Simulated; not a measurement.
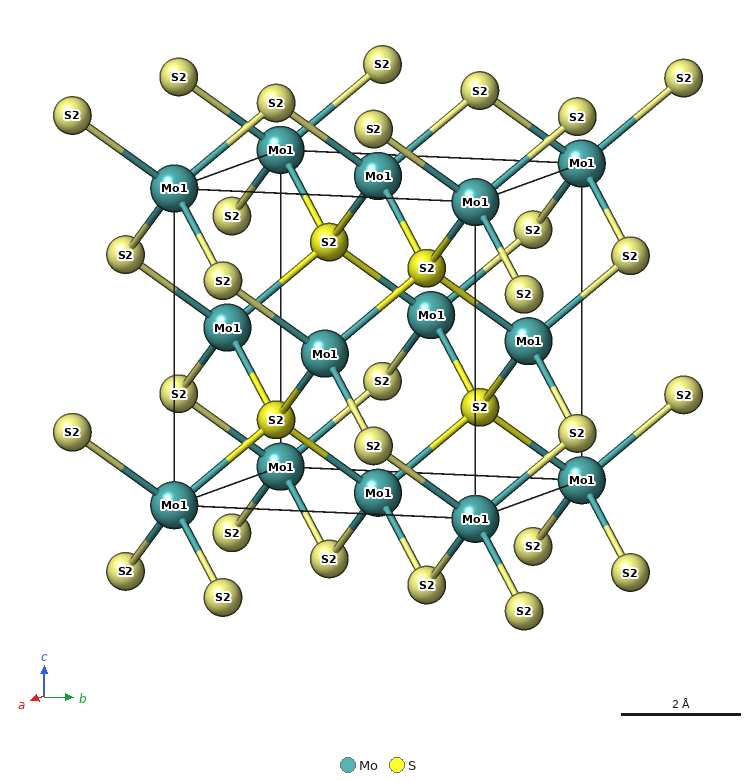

Fig. 1: The structure (ball-and-stick view of the cell 4 times as large as that of the calculation, set on its symmetry axes, seen slightly off an axis; neighbours outside the cell are drawn fainter; atoms are numbered from 1 in the order of the input). An atom can appear more than once, as a periodic image.

**MoS: a changed input and its effect**

System: MoS (F-43m, 2 atoms in the cell).
Method of run A: DFT r2SCAN, scalar-relativistic, plane waves, PAW, spin-polarised.

The structure was built on a prototype by a generator; it need not be a known phase. Text and figures count atoms from 1; the logs count them from 0 in places.

Input, run A:
```yaml
crystal:
  lattice:
    - [0.0, 2.6953869343, 2.6953869343]
    - [2.6953869343, 0.0, 2.6953869343]
    - [2.6953869343, 2.6953869343, 0.0]
  atoms:
    - { symbol: Mo, position: [0.0, 0.0, 0.0], spin: 0.9 }
    - { symbol: S, position: [0.25, 0.25, 0.25] }
basis:
  ecutwfc: 500
  ecutrho_ratio: 4
kpoints:
  mp_grid: { grid: [12, 12, 12] }
hamiltonian:
  xc: r2scan
scf:
  occupations: { method: gaussian, width: 0.05 }
output:
  forces: true
  stress: true
  eigenvalues: true
  populations: true
magnetization:
  spin_polarized: true
```

Launched with:
```bash
dft run input.yaml --threads 2 --pin off --max-ram 2662MiB --backend cpu --events-out ev --progress --plain --runs-dir out
```

Hardware: 2 threads of Arm Neoverse V2, 24 GiB of memory available, shared host.

Output, shortened to warnings, some set-up lines, iterations and results (run A):
```
Basis set: ecut = 500 eV, 965 PW (Γ), exchange–correlation on 120×120×120 points (64 copies of the dense FFT grid, shifted against one another)
Symmetry: 24 space group operations
k-points: 72 of 1728 (time reversal used)
Initial density: superposition of atomic densities (chi_scale 0.1, normalization cell)
[...]
SCF iter   1: F=—  HF=-5874.171302 eV  |F-HF|=—  |Δ(HF+E_count)|=         —  Δρ=3.60e-2 (↑3.60e-2 ↓3.14e-2)  dr2=2.38e0  dr2_τ=3.34e-2  dr2_m=1.60e-2  M=0.773 μB ∫|m|=0.802 …
SCF iter   2: F=—  HF=-5873.784369 eV  |F-HF|=—  |Δ(HF+E_count)|=   3.87e-1  Δρ=2.33e-2 (↑2.29e-2 ↓2.33e-2)  dr2=1.02e0  dr2_τ=5.26e-3  dr2_m=8.17e-3  M=0.850 μB ∫|m|=0.883 …
SCF iter   3: F=—  HF=-5873.487346 eV  |F-HF|=—  |Δ(HF+E_count)|=   2.97e-1  Δρ=1.05e-2 (↑1.05e-2 ↓9.92e-3)  dr2=6.23e-2  dr2_τ=1.53e-3  dr2_m=1.21e-2  M=0.996 μB ∫|m|=1.040 …
SCF iter   4: F=—  HF=-5873.567852 eV  |F-HF|=—  |Δ(HF+E_count)|=         —  Δρ=8.55e-3 (↑8.55e-3 ↓7.47e-3)  dr2=2.73e-2  dr2_τ=2.05e-3  dr2_m=1.18e-2  M=1.228 μB ∫|m|=1.273 …
SCF iter   5: F=—  HF=-5873.579155 eV  |F-HF|=—  |Δ(HF+E_count)|=   1.13e-2  Δρ=4.64e-3 (↑4.64e-3 ↓4.36e-3)  dr2=1.71e-2  dr2_τ=3.32e-4  dr2_m=7.35e-4  M=1.261 μB ∫|m|=1.325 …
[... 7 lines ...]
SCF iter  13: F=—  HF=-5873.582424 eV  |F-HF|=—  |Δ(HF+E_count)|=   3.54e-6  Δρ=4.35e-5 (↑3.27e-5 ↓4.35e-5)  dr2=9.76e-7  dr2_τ=5.49e-8  dr2_m=2.90e-7  M=1.235 μB ∫|m|=1.302 …
SCF iter  14: F=—  HF=-5873.582427 eV  |F-HF|=—  |Δ(HF+E_count)|=   2.86e-6  Δρ=2.28e-5 (↑2.28e-5 ↓2.14e-5)  dr2=1.15e-7  dr2_τ=2.40e-8  dr2_m=1.50e-7  M=1.235 μB ∫|m|=1.302 …
SCF iter  15: F=—  HF=-5873.582427 eV  |F-HF|=—  |Δ(HF+E_count)|=   1.06e-7  Δρ=6.75e-6 (↑6.75e-6 ↓6.51e-6)  dr2=5.87e-8  dr2_τ=3.88e-10  dr2_m=1.39e-9  M=1.235 μB ∫|m|=1.302 …
SCF iter  16: F=-5873.582427 eV  HF=-5873.582427 eV  |F-HF|=8.83e-9  |Δ(HF+E_count)|=   4.22e-8  Δρ=3.71e-6 (↑3.71e-6 ↓3.70e-6)  dr2=2.02e-8  dr2_τ=2.18e-10  dr2_m=1.06e-9  …
SCF 1 converged in 16 iterations: F = -5873.582427 eV  dr2 = 2.02e-8
this state was not tested for a lower state beside it, because the mixer in use, unlike msr1, does not test its closes by its own steps (another_mixer; see scf.mixing.algorithm and scf.lower_state_search)
SCF converged after 16 iterations
Magnetization: 1.2349 μB (10.6175 up, 9.3825 down)
Absolute magnetization: 1.3022 μB (∫|ρ↑−ρ↓|, with the PAW one-centre terms)
Spin contamination: 0.0249 ħ² per cell (⟨S²⟩ above its minimum at these occupations)
Per-site moments (μB) at R_I (Å): [(0.8287292321088053, 0.9628878427296388), (0.003878285220960925, 0.9628878427296388)]
Free energy (F): -5873.582427 eV
Harris-Foulkes:  -5873.582427 eV  (|F-HF|=8.83e-9)
Internal energy: -5873.580740 eV  (E = F + TS)
E sigma→0 (E₀):  -5873.581583 eV
Entropy (-TS):   -0.001687 eV (-0.843 meV/atom)
Fermi energy:    11.845760 eV
--- Per-component energies (eV) ---
  E_band       = -176.802678
  E_kinetic    = 550.209102
  E_local      = -1376.082025  (includes V_loc(G=0)·N_el)
  E_nonlocal   = 172.904646
  E_hartree    = 478.064981
  E_xc         = -269.786209
  E_vxc        = -349.974621  (∫ρ·V_xc dr)
  E_paw        = -3827.980623  (= ΣΔE_a)
  E_vpaw       = -151.310009  (= ΣTr[D̂ρ^β])
  E_aug_tail   = 0.000004  (compensation charges beyond the density's cutoff)
  E_vtau       = 21.317623  (kinetic-family band-sum trace: ∫τ·v_τ [+ j·A + Jᵃ·Aᵃ] dr)
  E_ewald      = -1600.579645
  E_core_change = -0.330970  (= ΣΔE_core)
  E_smearing   = -0.001687  (= −TS)
  E_closure    = 0.000000  (closes the sum)
  Σ components = -5873.582427   (vs F -5873.582427, Δ=0.00e0)
--- Forces (eV/Å), atoms counted from 1 ---
  atom   1  Mo     0.00000000    -0.00000000     0.00000000
  atom   2  S      0.00000000     0.00000000    -0.00000000
  max |Σ_I F_I| component: 1.17e-16 eV/Å
--- Stress (GPa, compression-positive) ---
       -2.435712      -0.000000       0.000000
       -0.000000      -2.435712      -0.000000
        0.000000      -0.000000      -2.435712
  P = ⅓ Tr σ = -2.4357 GPa (-24.357 kbar)
--- Löwdin populations: 2 sites ---
  site symbol       q [e]    m [muB]
     0     Mo     13.8307     1.2360
     1      S      5.9664    -0.0305
  spilling = 0.010143 (of n_electrons = 20.000000)
```

For run B the input was changed thus:
```diff
-    - [0.0, 2.6953869343, 2.6953869343]
-    - [2.6953869343, 0.0, 2.6953869343]
-    - [2.6953869343, 2.6953869343, 0.0]
+    - [0.0, 2.659682241, 2.659682241]
+    - [2.659682241, 0.0, 2.659682241]
+    - [2.659682241, 2.659682241, 0.0]
```

How does run B compare with run A?

With the same functional and potentials, run B lies 0.8 meV per atom higher. The pressure goes from −2.44 to 2.99 GPa. The volume per atom goes from 19.58 to 18.81 Å³. The cell is scaled evenly with the atoms at fixed fractional positions, so −ΔP/Δ ln V estimates the bulk modulus midway between the two volumes: about 140 GPa. The number of SCF iterations is the same. The plane waves at Γ go from 965 to 941.

Output, shortened to warnings, some set-up lines, iterations and results (run B):
```
Basis set: ecut = 500 eV, 941 PW (Γ), exchange–correlation on 120×120×120 points (64 copies of the dense FFT grid, shifted against one another)
Symmetry: 24 space group operations
k-points: 72 of 1728 (time reversal used)
Initial density: superposition of atomic densities (chi_scale 0.1, normalization cell)
[...]
SCF iter   1: F=—  HF=-5874.251197 eV  |F-HF|=—  |Δ(HF+E_count)|=         —  Δρ=3.73e-2 (↑3.73e-2 ↓3.19e-2)  dr2=2.37e0  dr2_τ=3.41e-2  dr2_m=1.60e-2  M=0.738 μB ∫|m|=0.767 …
SCF iter   2: F=—  HF=-5873.808782 eV  |F-HF|=—  |Δ(HF+E_count)|=   4.42e-1  Δρ=2.36e-2 (↑2.35e-2 ↓2.36e-2)  dr2=1.01e0  dr2_τ=5.12e-3  dr2_m=5.35e-3  M=0.788 μB ∫|m|=0.822 …
SCF iter   3: F=—  HF=-5873.477805 eV  |F-HF|=—  |Δ(HF+E_count)|=   3.31e-1  Δρ=1.06e-2 (↑1.06e-2 ↓1.01e-2)  dr2=6.24e-2  dr2_τ=1.51e-3  dr2_m=1.13e-2  M=0.880 μB ∫|m|=0.929 …
SCF iter   4: F=—  HF=-5873.558275 eV  |F-HF|=—  |Δ(HF+E_count)|=         —  Δρ=1.04e-2 (↑1.04e-2 ↓8.84e-3)  dr2=2.94e-2  dr2_τ=3.22e-3  dr2_m=2.02e-2  M=1.187 μB ∫|m|=1.225 …
SCF iter   5: F=—  HF=-5873.578803 eV  |F-HF|=—  |Δ(HF+E_count)|=   2.05e-2  Δρ=5.46e-3 (↑5.46e-3 ↓4.71e-3)  dr2=1.83e-2  dr2_τ=3.68e-4  dr2_m=1.97e-3  M=1.231 μB ∫|m|=1.283 …
[... 7 lines ...]
SCF iter  13: F=—  HF=-5873.580775 eV  |F-HF|=—  |Δ(HF+E_count)|=   2.90e-6  Δρ=2.61e-5 (↑2.24e-5 ↓2.61e-5)  dr2=6.09e-7  dr2_τ=1.10e-8  dr2_m=3.25e-8  M=1.224 μB ∫|m|=1.283 …
SCF iter  14: F=—  HF=-5873.580777 eV  |F-HF|=—  |Δ(HF+E_count)|=   1.98e-6  Δρ=9.17e-6 (↑9.17e-6 ↓8.37e-6)  dr2=9.61e-8  dr2_τ=7.71e-10  dr2_m=6.46e-9  M=1.224 μB ∫|m|=1.283 …
SCF iter  15: F=—  HF=-5873.580777 eV  |F-HF|=—  |Δ(HF+E_count)|=   6.77e-8  Δρ=6.26e-6 (↑5.62e-6 ↓6.26e-6)  dr2=5.18e-8  dr2_τ=2.79e-10  dr2_m=5.73e-10  M=1.224 μB …
SCF iter  16: F=-5873.580777 eV  HF=-5873.580777 eV  |F-HF|=4.31e-9  |Δ(HF+E_count)|=   2.97e-8  Δρ=3.29e-6 (↑2.06e-6 ↓3.29e-6)  dr2=8.93e-9  dr2_τ=2.08e-10  dr2_m=9.33e-10  …
SCF 1 converged in 16 iterations: F = -5873.580777 eV  dr2 = 8.93e-9
this state was not tested for a lower state beside it, because the mixer in use, unlike msr1, does not test its closes by its own steps (another_mixer; see scf.mixing.algorithm and scf.lower_state_search)
SCF converged after 16 iterations
Magnetization: 1.2243 μB (10.6121 up, 9.3879 down)
Absolute magnetization: 1.2831 μB (∫|ρ↑−ρ↓|, with the PAW one-centre terms)
Spin contamination: 0.0213 ħ² per cell (⟨S²⟩ above its minimum at these occupations)
Per-site moments (μB) at R_I (Å): [(0.8000964811478408, 0.9501328595138844), (0.010808283480153183, 0.9501328595138844)]
Free energy (F): -5873.580777 eV
Harris-Foulkes:  -5873.580777 eV  (|F-HF|=4.31e-9)
Internal energy: -5873.579363 eV  (E = F + TS)
E sigma→0 (E₀):  -5873.580070 eV
Entropy (-TS):   -0.001414 eV (-0.707 meV/atom)
Fermi energy:    12.434394 eV
--- Per-component energies (eV) ---
  E_band       = -165.237444
  E_kinetic    = 552.520281
  E_local      = -1346.523113  (includes V_loc(G=0)·N_el)
  E_nonlocal   = 173.052481
  E_hartree    = 468.540226
  E_xc         = -270.623824
  E_vxc        = -351.227459  (∫ρ·V_xc dr)
  E_paw        = -3828.147947  (= ΣΔE_a)
  E_vpaw       = -151.533456  (= ΣTr[D̂ρ^β])
  E_aug_tail   = 0.000002  (compensation charges beyond the density's cutoff)
  E_vtau       = 21.391543  (kinetic-family band-sum trace: ∫τ·v_τ [+ j·A + Jᵃ·Aᵃ] dr)
  E_ewald      = -1622.066500
  E_core_change = -0.330970  (= ΣΔE_core)
  E_smearing   = -0.001414  (= −TS)
  E_closure    = 0.000000  (closes the sum)
  Σ components = -5873.580777   (vs F -5873.580777, Δ=0.00e0)
--- Forces (eV/Å), atoms counted from 1 ---
  atom   1  Mo     0.00000000    -0.00000000    -0.00000000
  atom   2  S     -0.00000000     0.00000000    -0.00000000
  max |Σ_I F_I| component: 1.54e-16 eV/Å
--- Stress (GPa, compression-positive) ---
        2.985026      -0.000000       0.000000
        0.000000       2.985026      -0.000000
        0.000000      -0.000000       2.985026
  P = ⅓ Tr σ = 2.9850 GPa (29.850 kbar)
--- Löwdin populations: 2 sites ---
  site symbol       q [e]    m [muB]
     0     Mo     13.8683     1.2140
     1      S      5.9229    -0.0225
  spilling = 0.010439 (of n_electrons = 20.000000)
```

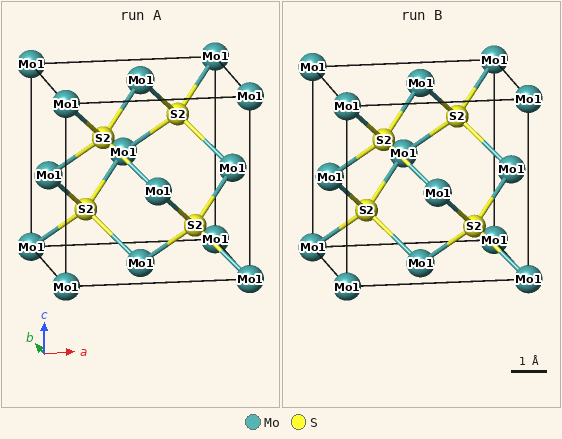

Fig. 2: The two input geometries at one scale (ball-and-stick view of the cell 4 times as large as that of the calculation, set on its symmetry axes, seen slightly off an axis). The atoms keep their places relative to the cell (all moves are under 0.005 Å). The volume changes by −3.9 %, with a = b = c 5.391 → 5.319 Å (−1.3 %). Among the contacts that change: Mo1–S2 2.334 → 2.303 Å.

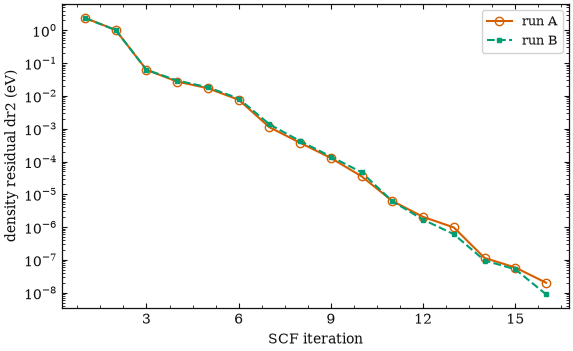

Fig. 3: Convergence of the two runs: density residual dr2 against the SCF iteration. Run A takes 16 iterations in all, and run B takes 16.

The two runs side by side:

| quantity | run A | run B |
| --- | --- | --- |
| outcome | converged | converged |
| free energy per atom (eV) | −2936.7912 | −2936.7904 |
| energy per atom, smearing taken to zero (eV) | −2936.7908 | −2936.7900 |
| gap on the mesh (eV) | 0.00 | 0.00 |
| net moment of the cell (μB) | 1.23 | 1.22 |
| absolute moment of the cell (μB) | 1.30 | 1.28 |
| pressure (GPa) | −2.44 | 2.99 |
| volume per atom (Å³) | 19.58 | 18.81 |
| largest force (eV/Å) | 0.000 | 0.000 |
| SCF iterations | 16 | 16 |
| irreducible k-points | 72 | 72 |
| plane waves at Γ | 965 | 941 |
| wall time (shared host) | 14 s | 14 s |

For both runs: Warnings: no lower state was ruled out.
